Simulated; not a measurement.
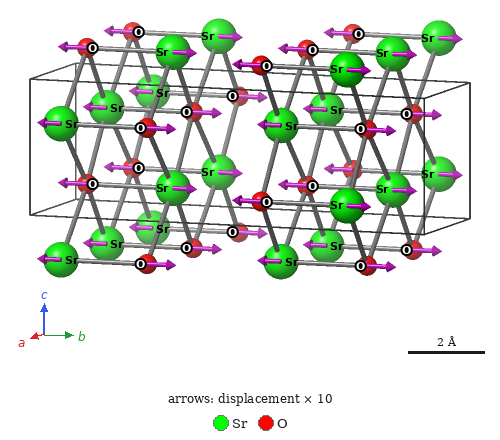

This is a relaxation of solid SrO (built on the TlCl-63 type type). The starting structure is drawn; purple arrows show the displacements (the part carried along by the change of the cell is left out), magnified 10 times.

The picture is a ball-and-stick view of the conventional cell (2 times the calculation's cell), seen slightly off an axis. Lengths and directions refer to the drawn axes.

The calculation used DFT, r2SCAN+rVV10, plane waves, PAW. (plane-wave cutoff 500 eV; k-point mesh 8 × 8 × 6; occupations fermi dirac; smearing width 0.03 eV; no spin polarisation; cell and atoms relaxed; force threshold 0.01 eV/Å; at most 120 steps)

### What did the optimiser do to the structure, and how much energy did it gain?

The largest moves relative to the cell, 0.084 Å, are those of O atoms. Largest moves by element: O 0.084 Å, Sr 0.069 Å. Cell: a 3.447 → 3.407 Å (−1.1 %), b 11.194 → 10.605 Å (−5.3 %), c 3.647 → 3.733 Å (+2.4 %). Volume −4.1 %. Near-neighbour distances that change, for instance: Sr–Sr 3.565 → 3.335 Å, Sr–Sr 3.447 → 3.407 Å, O–Sr 2.443 → 2.467 Å, O–Sr 2.510 → 2.528 Å. Among the angles between lasting bonds that change: O–Sr–O 93.2° → 95.2°, Sr–O–Sr 93.2° → 95.2°. The space group stays Cmcm (No. 63). The energy falls by 5.9 meV per atom in 5 accepted moves (7 points after the start). The largest force component goes from 0.18 to 0.00049 eV/Å. The pressure goes from 0.92 to 0.01 GPa. The line search rejected the trial step at point 1 of the run, counted from 0. At 1 point the geometry stayed and the basis and grid were re-selected for the new cell (energy shift of 0.2 meV per atom at most each time). Cost: 87 s on 2 threads of Arm Neoverse V2, with other jobs on the host, peak memory 0.78 GiB.
